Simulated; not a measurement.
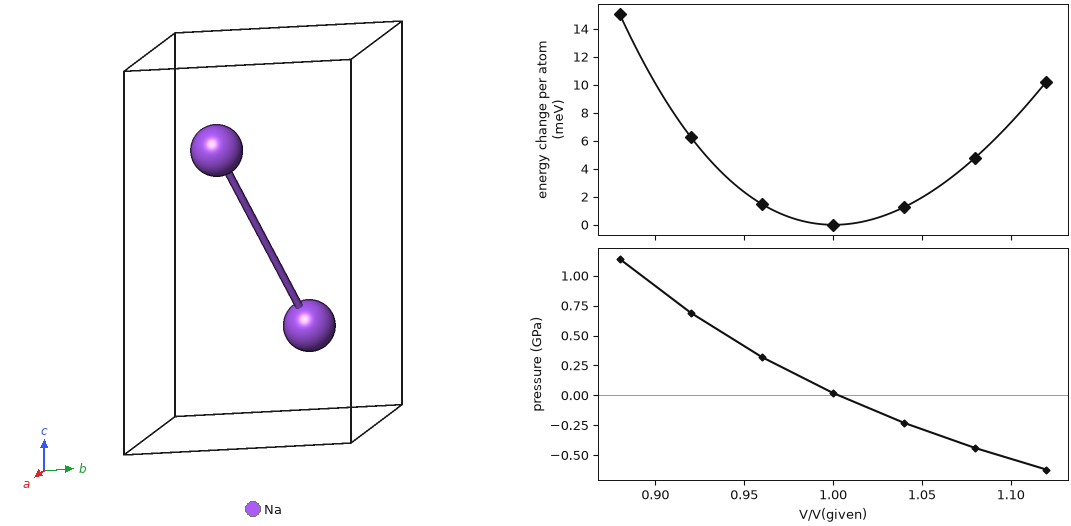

Energy change per atom and pressure against V/V(given) for Na, space group P6_3/mmc (No. 194). The conventional cell is drawn beside the plot.

V(given) is 39.44 Å³/atom.

A third-order Birch–Murnaghan fit gives V0 = 39.46 Å³/atom, B0 = 6.92 GPa and B′ = 3.7. The energy change per atom is 15.04 meV at V/V(given) 0.88 and 10.22 meV at 1.12; the lowest computed point is at V/V(given) 1.00 (0.00 meV), and no other minimum shows. The pressure falls from 1.14 GPa at V/V(given) 0.88 to −0.62 GPa at 1.12, and changes sign near 1.00.

Method: plane-wave DFT, scalar-relativistic PAW made under PBE with cores redone for the functional, no dispersion; the given relaxed cell is scaled uniformly, energy at zero smearing counts from the unscaled cell, pressure at the given Fermi-Dirac smearing is positive in compression. Level: revPBE, no spin polarisation.

- wave cutoff: 420 eV
- smearing width: 0.1 eV
- k mesh: 11×11×6

Cell as given: a = 3.821 Å, b = 3.821 Å, c = 6.240 Å, α = 90.00°, β = 90.00°, γ = 120.00°; 2 atoms.

Input of one of the runs behind the figure:
```
crystal:
  lattice:
    - [3.7691469134, 0.0, 0.0]
    - [-1.8845734567, 3.2641769776, 0.0]
    - [0.0, 0.0, 6.155302286]
  atoms:
    - { symbol: Na, position: [0.3333333333, 0.6666666667, 0.25] }
    - { symbol: Na, position: [0.6666666667, 0.3333333333, 0.75] }
hamiltonian:
  xc: revpbe
  pseudopotentials:
    kind: paw
    paw:
      Na: "pseudopotentials/Na.paw"
basis:
  ecutwfc: 420
  fft_grid_basis: typed
kpoints:
  mp_grid: { grid: [11, 11, 6], shift: [0, 0, 0] }
magnetization:
  spin_polarized: false
scf:
  occupations: { method: fermi_dirac, width: 0.1 }
  lower_state_search: "off"
output:
  stress: true
  write_density: true
  write_potential: true
  elf: true
  volumetric_format: npy
```

Time and hardware: 7 timed runs behind this (revPBE equation of state; inputs of 2 atoms) needed 1.2 to 1.8 s of wall time each (median 1.3 s), on 2 threads (processor not recorded). The program was a development build.
